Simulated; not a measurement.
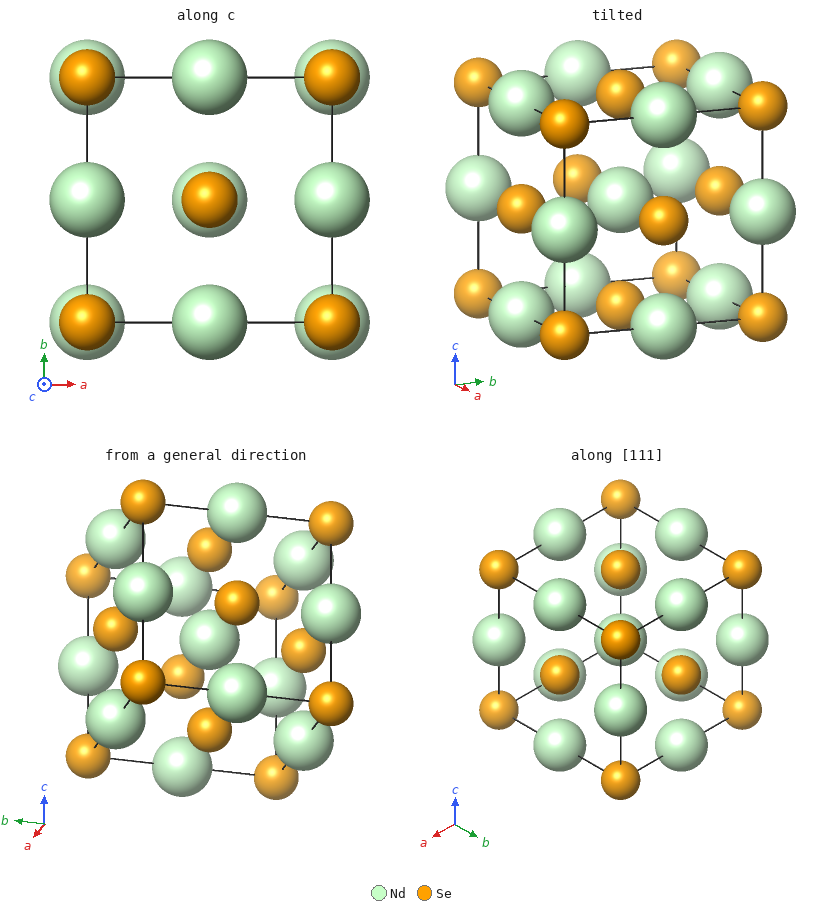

An orthographic spheres-only view of the structure, along the c axis, slightly off an axis, from a general direction and along [111]. The wireframe shows the conventional unit cell.

What is the chemical formula?

Answer. NdSe. The cell holds 4 Nd, 4 Se, counting shared atoms by their share.

What lattice type does the structure have?

Answer. Face-centred cubic.

Which space group does it belong to?

Answer. Fm-3m (No. 225), with Nd on 4b and Se on 4a.

Name the structure type.

Answer. Rock salt (NaCl type).

The structure was taken from a structure type known for this compound. The cell was then strained or its atoms displaced on purpose. It went into a calculation with the program.

The PBE+U single point behind this (2 atoms in its input) took 54 s on 2 threads (processor not recorded). The program was a development build.
